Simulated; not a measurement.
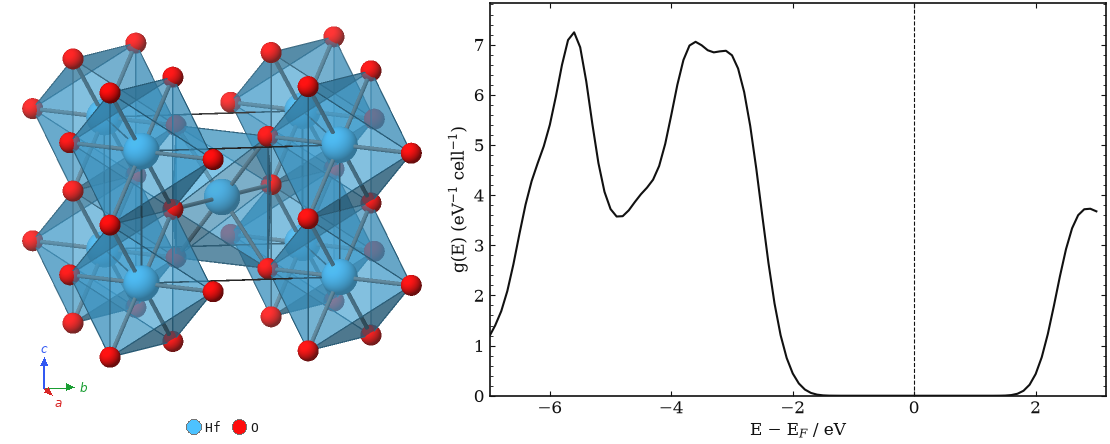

Density of states, beside the structure. Energies are counted from the Fermi level. The DOS curve is built from the levels of the k mesh with Gaussians 0.55 eV wide, which also blur the band edges; ripples of that width can come from the mesh.

System: rutile-type HfO2, space group P4_2/mnm (No. 136), 6 atoms in the cell, relaxed with r2SCAN.

Space group P4_2/mnm (No. 136). a = 4.838 Å, b = 4.838 Å, c = 3.220 Å, α = 90.00°, β = 90.00°, γ = 90.00°
| atom | site | symmetry | x | y | z |
| --- | --- | --- | --- | --- | --- |
| Hf | 2a | m.mm | 0.0000 | 0.0000 | 0.0000 |
| O | 4f | m.2m | 0.3050 | 0.3050 | 0.0000 |

Level of theory: PBE, built-in PAW set, no spin polarisation, no spin-orbit coupling, 6×6×8 k mesh, 420 eV cutoff.

### Metal or insulator, going by the density of states?

There is a gap; over the k points computed it is 3.98 eV (direct to within 0.02 eV).

Spin-orbit coupling is left out, which matters for Hf. LDA, GGA and most meta-GGA functionals understate gaps. The cell is at 5 GPa in this functional. The usual form of HfO2 is monoclinic.

The PBE band structure behind this (6 atoms in its input) took 5.3 s (wall time) on 2 threads of AMD EPYC 7R13 (Zen 3), with a peak memory of 0.65 GiB. Command: `dft run input.yaml --threads 2 --pin off --max-ram 20275MiB --backend cpu --events-out ev --progress --plain --runs-dir out`. The host was shared, and the program was a development build.
